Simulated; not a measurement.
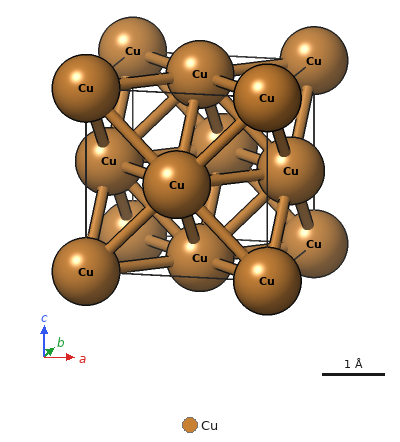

*The structure (ball-and-stick view of the cell 4 times as large as that of the calculation, set on its symmetry axes, seen slightly off an axis).*

Run report: Cu, single-point calculation

Cu (1 atom in the cell), computed with DFT, PBE, PAW with the program's default frozen-core files, scalar-relativistic, no spin polarisation.

Its volume is 0.60 times that of the source entry. It belongs to a series of runs on one base structure; here: volume scaled by 0.597, to set the pressure.

Input file
```yaml
crystal:
  lattice:
    - [0.0, 1.5279321888, 1.5279321888]
    - [1.5279321888, 0.0, 1.5279321888]
    - [1.5279321888, 1.5279321888, 0.0]
  atoms:
    - { symbol: Cu, position: [0.0, 0.0, 0.0] }
kpoints:
  mp_grid: { grid: [21, 21, 21] }
scf:
  occupations: { method: fermi_dirac, width: 0.1 }
hamiltonian:
  xc: pbe
  pseudopotentials: { kind: paw }
output:
  forces: true
  stress: true
  eigenvalues: true
  write_density: true
  write_potential: true
  elf: true
  volumetric_format: npy
```

Launch command:
```bash
dft run input.yaml --threads 1 --pin off --max-ram 3584MiB --backend cpu --events-out ev --progress --plain --runs-dir out
```

Log
```
Engine: dft, x86_64-unknown-linux-gnu
Pseudopotentials: kind: paw
Pseudopotential: Cu, paw, valence charge 19, recommended cutoff 420 eV (normal), Cu.paw
Functional definition: PBE
  parameter kappa = 0.804
  parameter beta = 0.06672455060314922
  exchange = pbe_x(kappa = kappa, mu = beta*pi^2/3)
  correlation = pbe_c(beta = beta)
Crystal: 1 atoms, lattice volume = 7.134 Å³
Basis set: ecut = 420 eV, 137 PW (Γ), exchange–correlation on 30×30×30 points (8 copies of the dense FFT grid, shifted against one another)
Bands: 14, of which v1, the nominal top of the filled ones, is band 10 counted from 1 (9 counted from 0)
Symmetry: 48 space group operations
Space group: Fm-3m (ITA 225), of the structure as read, at distance tolerance 1.9e-5 Å
k-points: 286 of 9261
Non-local potential: Cu, projectors of the file, l = 0: 3, l = 1: 2, l = 2: 3, l = 3: 1
PAW form: soft (Blöchl's): semilocal exchange-correlation on the pseudo side does not see the compensation charge
PAW one-centre angular grid: Cu, 590 points (default); XC on 64 Gauss nodes
Initial density: superposition of atomic densities (neutral atoms: chi_scale 0, normalization atom), corrected by the library's trained network
Initial wavefunctions: pseudopotential atomic-orbital guess
Functional: x = pbe(κ = 0.804, μ = 0.2195149727645171), c = pbe(β = 0.06672455060314922)
SCF iter   1: F=—  HF=-6622.806884 eV  |F-HF|=—  |Δ(HF+E_count)|=         —  Δρ=9.56e-3  dr2=3.35e-3  ethr=1.77e-3  ⟨swp⟩=5.1  Hψ=21508  notcnv=0
preconditioner: auto → none  [metal: Δε(μ)=0.082 eV  Ē_g=24.302 eV  σ=0.100 eV  W_gap=0.20  n_scr=0 (ndim 8)  ℏωp=46.1 eV  f_vac=0.000  D(μ)=0.20/eV (n_scr^D=0)]
SCF iter   2: F=—  HF=-6622.807420 eV  |F-HF|=—  |Δ(HF+E_count)|=   5.36e-4  Δρ=8.78e-3  dr2=2.50e-3  ethr=1.77e-5  ⟨swp⟩=2.1  Hψ=8667  notcnv=0  defer=16
SCF iter   3: F=—  HF=-6622.806448 eV  |F-HF|=—  |Δ(HF+E_count)|=   9.72e-4  Δρ=1.07e-3  dr2=3.30e-5  ethr=1.32e-5  ⟨swp⟩=2.2  Hψ=5563  notcnv=0  defer=16
SCF iter   4: F=—  HF=-6622.806608 eV  |F-HF|=—  |Δ(HF+E_count)|=   1.60e-4  Δρ=8.86e-4  dr2=2.70e-5  ethr=1.74e-7  ⟨swp⟩=2.0  Hψ=6285  notcnv=0  defer=16
SCF iter   5: F=—  HF=-6622.806601 eV  |F-HF|=—  |Δ(HF+E_count)|=   6.92e-6  Δρ=1.41e-4  dr2=6.63e-7  ethr=1.42e-7  ⟨swp⟩=2.2  Hψ=5416  notcnv=0  defer=16
SCF iter   6: F=-6622.806601 eV  HF=-6622.806601 eV  |F-HF|=7.00e-11  |Δ(HF+E_count)|=   1.85e-7  Δρ=2.69e-6  dr2=2.97e-10  ethr=5.26e-10  ⟨swp⟩=9.0  Hψ=27998  notcnv=0
SCF 1 converged in 6 iterations: F = -6622.806601 eV  dr2 = 2.97e-10
  greatest PAW one-centre occupation: 1.000 electrons in one spin orbital (limit 2), on the Cu atom at site 0 (counted from 0), in its partial waves of l = 0
SCF converged after 6 iterations
Free energy (F): -6622.806601 eV
Harris-Foulkes:  -6622.806601 eV  (|F-HF|=7.00e-11)
Internal energy: -6622.799848 eV  (E = F + TS)
E sigma→0 (E₀):  -6622.803224 eV
Entropy (-TS):   -0.006753 eV (-6.753 meV/atom)
Fermi energy:    31.258065 eV
--- Per-component energies (eV) ---
  E_band       = -126.371266
  E_kinetic    = 310.485332
  E_local      = -3081.754343  (includes V_loc(G=0)·N_el)
  E_nonlocal   = 392.548321
  E_hartree    = 1411.579376
  E_xc         = -94.822145
  E_vxc        = -122.742194  (∫ρ·V_xc dr)
  E_paw        = -1661.226401  (= ΣΔE_a)
  E_vpaw       = -448.066118  (= ΣTr[D̂ρ^β])
  E_aug_tail   = 0.000282  (compensation charges beyond the density's cutoff)
  E_ewald      = -3899.610271
  E_smearing   = -0.006753  (= −TS)
  E_closure    = -0.000000  (closes the sum)
  Σ components = -6622.806601   (vs F -6622.806601, Δ=0.00e0)
--- Forces (eV/Å), atoms counted from 1 ---
  atom   1  Cu    -0.00000000     0.00000000     0.00000000
  max |Σ_I F_I| component: 1.23e-31 eV/Å
--- Stress (GPa, compression-positive) ---
      261.107655      -0.000000       0.000000
       -0.000000     261.107655      -0.000000
        0.000000       0.000000     261.107655
  P = ⅓ Tr σ = 261.1077 GPa (2611.077 kbar)
--- Band table (eV; the first three rows and the last of 286) ---
  k-point 0: bands = ["-83.3889", "-40.3823", "-40.3823", "-40.3823", "16.9554", "25.7031", "25.7031", "25.7031", "27.5154", "27.5154", "57.2949", "64.0071", "64.0071", "64.0071"]
  k-point 1: bands = ["-83.3858", "-40.3978", "-40.3843", "-40.3843", "17.0766", "25.6612", "25.7369", "25.7369", "27.4993", "27.4993", "57.1560", "62.4698", "63.8429", "63.8429"]
  k-point 2: bands = ["-83.3770", "-40.4429", "-40.3903", "-40.3903", "17.4346", "25.5446", "25.8283", "25.8283", "27.4611", "27.4611", "56.4270", "60.2955", "63.4570", "63.4570"]
  k-point 285: bands = ["-83.2063", "-40.8437", "-40.8100", "-40.6317", "23.1809", "24.4231", "24.7609", "27.3779", "29.0469", "38.8193", "40.2435", "42.6772", "45.4988", "66.5270"]
```

File v_z.tsv
```
# z_ang	v_es[eV]	v_tot[eV]
# format = dft-planar-average/11
# xc	pbe
# density_cutoff_ev	1680
# datasets	Cu=:simpson_from_first_knot:soft
# lattice	0.000000000	1.527932189	1.527932189
# lattice	1.527932189	0.000000000	1.527932189
# lattice	1.527932189	1.527932189	0.000000000
# sites	1
# site	29	0.000000000	0.000000000	0.000000000
0.000000	4.099240e0	-1.288044e1
0.144055	4.703470e0	-1.208074e1
0.288110	6.513912e0	-9.727636e0
0.432164	9.493398e0	-5.976931e0
0.576219	1.342567e1	-1.202113e0
0.720274	1.774380e1	3.889043e0
0.864329	2.155604e1	8.305386e0
1.008384	2.388541e1	1.097758e1
1.152439	2.388541e1	1.097758e1
1.296493	2.155604e1	8.305386e0
1.440548	1.774380e1	3.889043e0
1.584603	1.342567e1	-1.202113e0
1.728658	9.493398e0	-5.976931e0
1.872713	6.513912e0	-9.727636e0
2.016768	4.703470e0	-1.208074e1
```

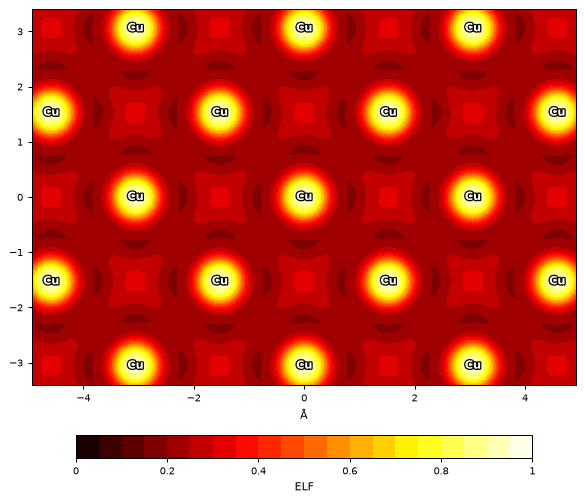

*Electron localisation function on the (010) plane of the conventional cell.*

The section cuts through Cu sites. Cu–Cu (2.16 Å): the ELF is about 0.20 at the midpoint; no localised pair between them. The strong features right at Cu lie inside the PAW spheres (semicore, d or f shells) and say nothing about bonding. The fields are those of the smooth PAW valence density.

Key numbers

```csv
quantity,value
outcome,converged
space group (tolerance 0.01 Å),Fm-3m (225)
electrons treated,19
free energy,−6622.8066 eV
Fermi energy,31.258 eV
pressure,261.11 GPa
largest force (length of the vector),under 0.001 eV/Å
hardware,"1 thread of Intel Xeon (Granite Rapids), 64 GiB of memory available, shared host"
wall time,1.4 s
peak memory,0.34 GiB
```

The cell is under a pressure of 261 GPa at this level, so it is not at its volume of zero pressure.
